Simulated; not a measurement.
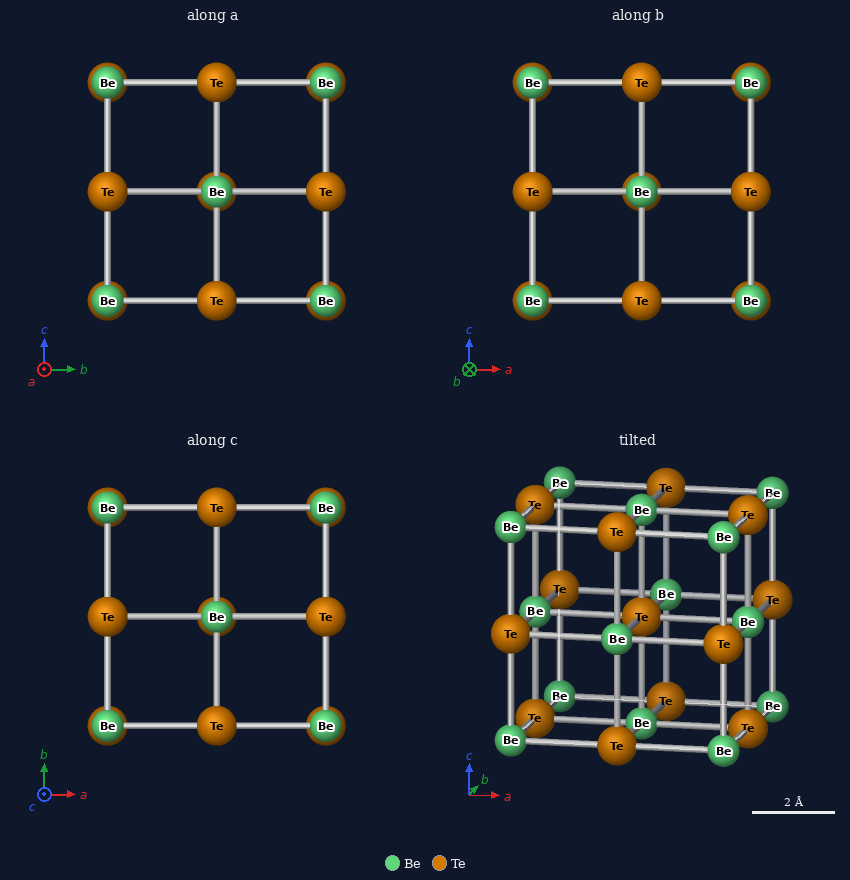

Drawn in the ball-and-stick manner and seen along the a axis, along the b axis, along the c axis and slightly off an axis. The conventional unit cell is outlined; an atom on or near a face, edge or corner is repeated at each equivalent position.

Lattice parameters: a = 5.366 Å, b = 5.366 Å, c = 5.366 Å, α = 90.00°, β = 90.00°, γ = 90.00°. Put a along x and b in the xy plane.

### Give the structure in the form of a POSCAR file.

```
Be Te
1.0
     5.366    0.000    0.000
     0.000    5.366    0.000
     0.000    0.000    5.366
Be Te
4 4
Direct
  0.0000 0.0000 0.0000
  0.0000 0.5000 0.5000
  0.5000 0.0000 0.5000
  0.5000 0.5000 0.0000
  0.5000 0.0000 0.0000
  0.5000 0.5000 0.5000
  0.0000 0.0000 0.5000
  0.0000 0.5000 0.0000
```

It derives from a structure type filled with these elements by a generator (whether the compound takes this form wasn't checked). Earlier steps of the study may have refined or changed the cell and positions. It was run through an electronic-structure code as a DFT input.

Time and hardware: the PBEsol single point behind this (2 atoms in its input) needed 0.47 s of wall time on 4 threads of Arm Neoverse V1. The command was `dft run input.yaml --threads 4 --pin off --max-ram 3686MiB --backend cpu --events-out ev --progress --plain --runs-dir out`. The host was shared with other jobs. The program was a development build.
